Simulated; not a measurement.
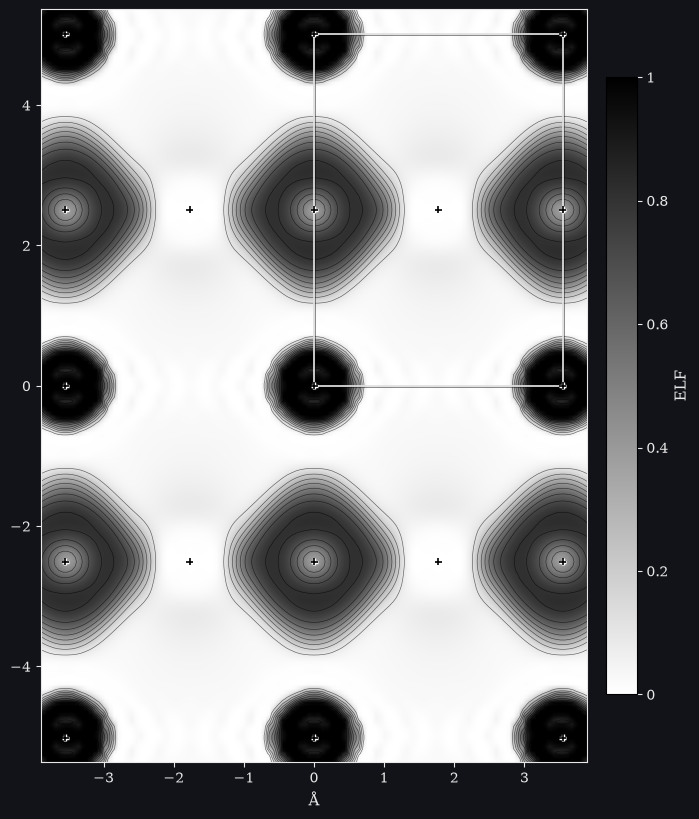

The ELF on a plane through atoms (crosses mark nuclei in the plane).

All numbers below come from an electronic-structure code, DFT PBE, scalar-relativistic, plane waves, PAW.

Candidates:
A. LiBeF3, a = 3.55 Å, b = 3.55 Å, c = 3.55 Å, α = 90.00°, β = 90.00°, γ = 90.00°. Space group Pm-3m; a generated structure, not necessarily the stable one; changed on purpose from its base cell (volume × 1.042 of the coarse rest volume); computed pressure about −4 GPa in this cell.
B. Cu2S, a = 5.58 Å, b = 5.58 Å, c = 5.58 Å, α = 90.00°, β = 90.00°, γ = 90.00°. Space group Fm-3m; a generated structure, not necessarily the stable one; changed on purpose from its base cell (volume × 1.000 of the coarse rest volume); computed without spin polarisation.

Question: Which system is this?

Answer: Candidate A: LiBeF3 on the (011) plane of the conventional cell, which holds Li, Be and F. Be–F (1.77 Å): the ELF peaks at about 0.80 in the valence shell of F, 0.6 Å from its nucleus, and is about 0.70 at the midpoint. Li–F (2.51 Å): the ELF is about 0.20 at the midpoint; no shared electron pair shows on this line.

Time and hardware: of two timed runs behind this (PBE single point; inputs of 3 to 5 atoms), the shorter took 2.6 s of wall time and the longer 16 s, on one thread of Arm Neoverse N1. The hosts were shared, and the program was a development build.
